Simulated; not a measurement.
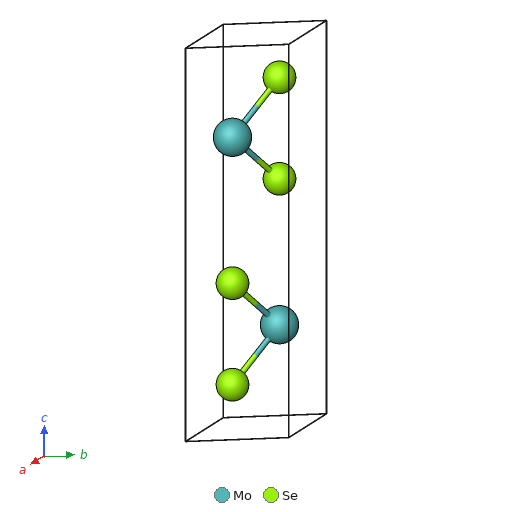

System: MoSe₂, space group P6_3/mmc (No. 194) (cell built by us, not taken from a database). The picture shows the cell.

Starting cell:
```
CELL_PARAMETERS angstrom
3.30540 0.00000 0.00000
-1.65270 2.86256 0.00000
0.00000 0.00000 12.82607
ATOMIC_POSITIONS crystal
Mo 0.33333 0.66667 0.25000
Mo 0.66667 0.33333 0.75000
Se 0.66667 0.33333 0.37896
Se 0.66667 0.33333 0.12104
Se 0.33333 0.66667 0.87896
Se 0.33333 0.66667 0.62104
```

Calculation: Born effective charges by linear response at the zone centre, in units of the proton charge, Cartesian axes of the given cell; DFT, r2SCAN, plane waves, PAW. Level: r2SCAN, no spin polarisation.

- periodic directions: 3
- potentials: PAW
- wave cutoff: 500 eV
- k mesh: 9×9×2

Describe the result: the mean Born effective charge of each atom. The cases: Mo 1; Mo 2; Se 1; Se 2; Se 3; Se 4.

Mo 1 and Mo 2 share the largest size, 1.38 e, and the charges add up to 0.00 e. Mo 1 and Mo 2 are equally anisotropic; for Mo 1: its diagonal components run from −1.62 to −0.90 e.

```csv
atom,mean Born effective charge (e),Born charge xx (e),Born charge zz (e)
Mo 1,-1.38,-1.616,-0.901
Mo 2,-1.38,-1.616,-0.901
Se 1,0.69,0.808,0.451
Se 2,0.69,0.808,0.451
Se 3,0.69,0.808,0.451
Se 4,0.69,0.808,0.451
```

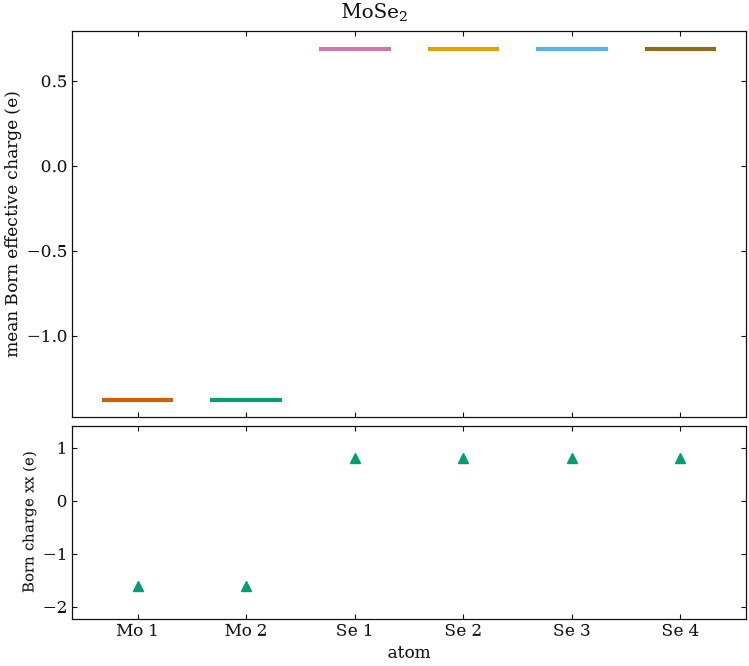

Note: empty bands loosely converged; reference bands not vouched for.

Cost: the run behind this (6 atoms in its input) took 52 s of wall time on one NVIDIA H100 GPU, with 2 threads of AMD EPYC 7R13 (Zen 3). The host was shared, so the time is rough. The program was a development build.
